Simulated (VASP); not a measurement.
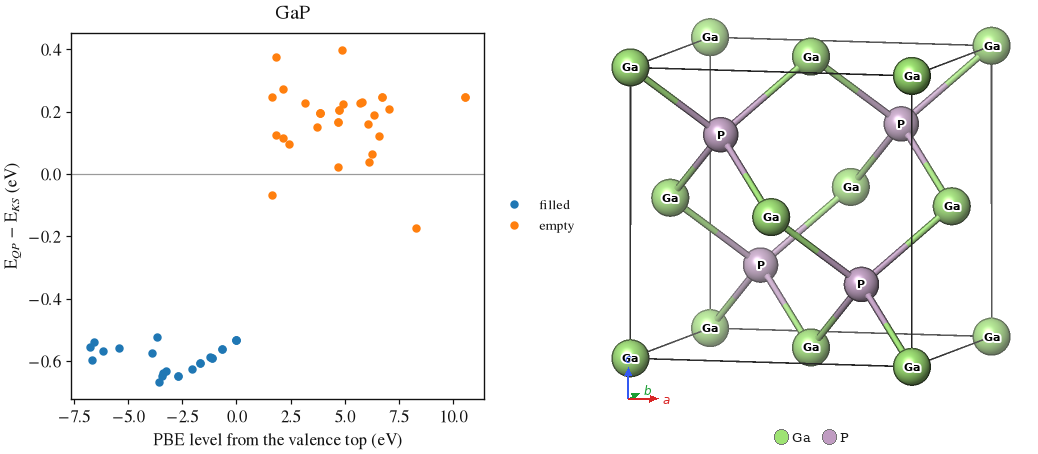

Quasiparticle corrections against the Kohn-Sham levels, at the k points for which they were computed. The structure is drawn too.

The material is GaP, space group F-43m, 2 atoms in the cell, zincblende type.

Level of theory: G0W0 on PBE, plane waves, PAW, 4×4×4 k mesh, Gaussian smearing of 0.01 eV; code VASP.

> What are the Kohn-Sham and quasiparticle gaps on the mesh?

The gap on the mesh goes from 1.63 eV in PBE to 2.10 eV, an opening of 0.47 eV.

> Would a rigid shift of the empty bands (a scissor) do within 3 eV of the edges?

A rigid shift fails: within 3 eV of the edges the corrections spread by 0.1 eV among the filled and 0.4 eV among the empty levels.

> How is the correction shared between the two band edges?

The valence top moves by −0.53 eV and the conduction bottom by −0.07 eV.

These values hold for 120 empty bands and a screening cutoff of 120 eV on this mesh, not for the basis limit.
